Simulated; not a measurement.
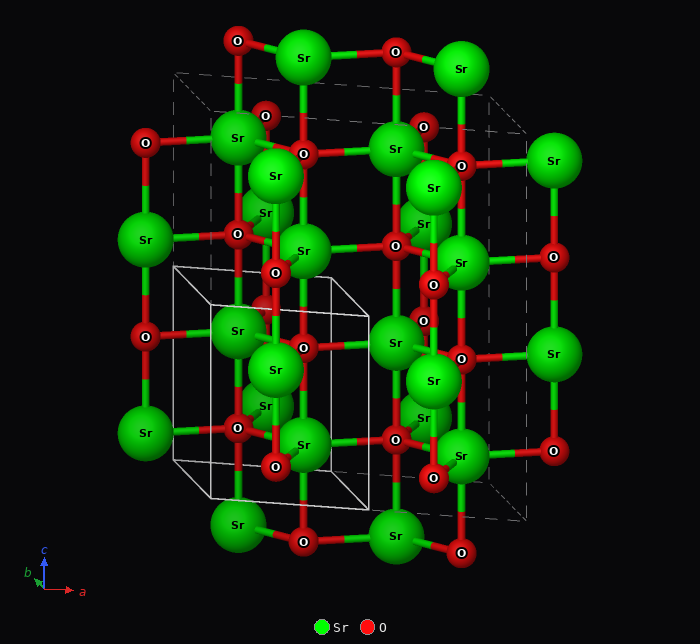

System SrO (space group P6_3/mmc, No. 194); source of the atomic positions: the geometry relaxed with DFT, PBE, plane waves, PAW; the starting structure was generated, so it need not be a known form of this composition.

Bonds are taken as O–Sr below 2.9 Å; no other contact counts. The graph is simplified in the usual way: terminal and isolated atoms are pruned, two-connected atoms become edges.

> What kind of net remains, and which atoms are its nodes?

A uninodal 5-connected, three-periodic net: Sr and O are 5-connected nodes.

> Which named net is it?

It is the bnn net, known from eclipsed honeycomb layers linked along c.

> Is the net interpenetrated?

It is a single net, without interpenetration.

> How many nodes does the smallest cycle have?

Four.

Run time: the PBE relaxation behind this (4 atoms in its input) took 1.9 min of wall time on 2 threads (processor not recorded). The program was a development build.
